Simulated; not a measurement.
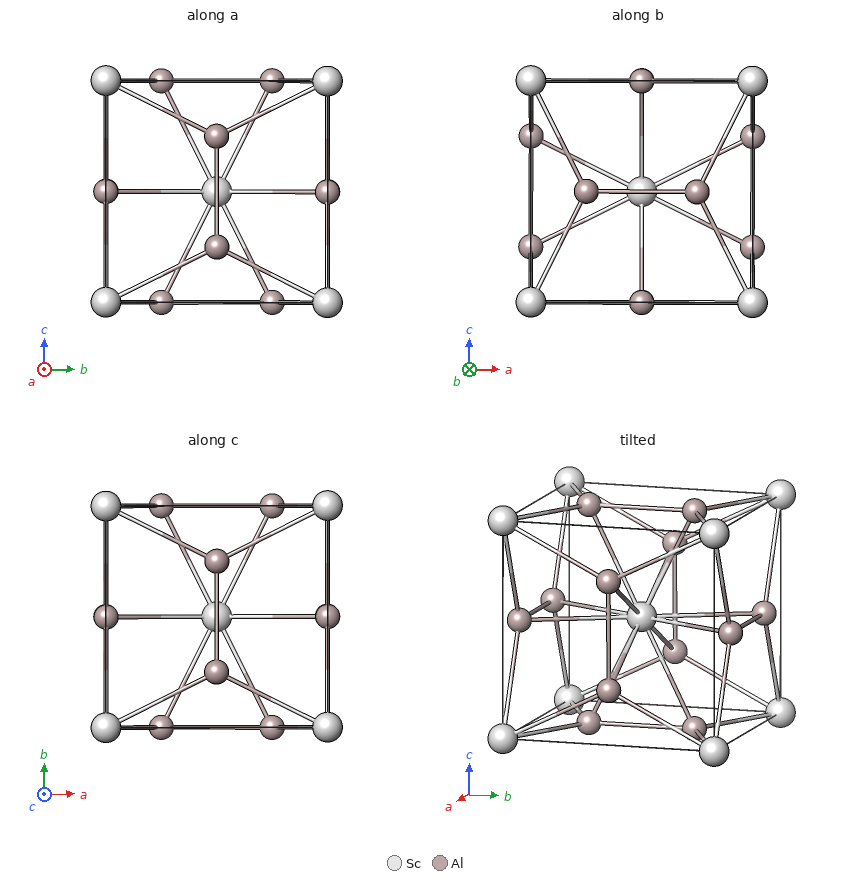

A ball-and-stick picture of a crystal structure, seen along the a axis, along the b axis, along the c axis and slightly off an axis. The parallelepiped is the unit cell.

Lattice parameters: a = 5.3058 Å, b = 5.3058 Å, c = 5.3058 Å, α = 90.145°, β = 90.145°, γ = 89.855°.

Q: Convert the drawing into a CIF in P1 with every atom of the cell.

A:
```cif
data_structure
_symmetry_space_group_name_H-M 'P 1'
_symmetry_Int_Tables_number 1
_cell_length_a 5.3058
_cell_length_b 5.3058
_cell_length_c 5.3058
_cell_angle_alpha 90.145
_cell_angle_beta 90.145
_cell_angle_gamma 89.855
_cell_volume 149.36
loop_
_atom_site_label
_atom_site_type_symbol
_atom_site_fract_x
_atom_site_fract_y
_atom_site_fract_z
_atom_site_occupancy
Sc1 Sc 0.5000 0.5000 0.5000 1
Al1 Al 0.4992 0.2500 0.9992 1
Al2 Al 0.0008 0.4992 0.7500 1
Al3 Al 0.2500 0.0008 0.5008 1
Al4 Al 0.5008 0.7500 0.0008 1
Al5 Al 0.9992 0.5008 0.2500 1
Al6 Al 0.7500 0.9992 0.4992 1
Sc2 Sc 0.0000 0.0000 0.0000 1
```

It goes back to a structure type filled with these elements by a generator (whether the compound takes this form wasn't checked). Relaxation method: unnamed code, DFT PBE, scalar-relativistic, plane waves, PAW.

Run time: the PBE cell relaxation behind this (8 atoms in its input) took 30 s of wall time on one thread of Intel Xeon 6975P-C (Granite Rapids), with a peak memory of 0.47 GiB. Launch command: `dft run input.yaml --threads 1 --pin off --max-ram 2560MiB --backend cpu --events-out ev --progress --plain --runs-dir out`. The host was shared with other jobs. The program was a development build.
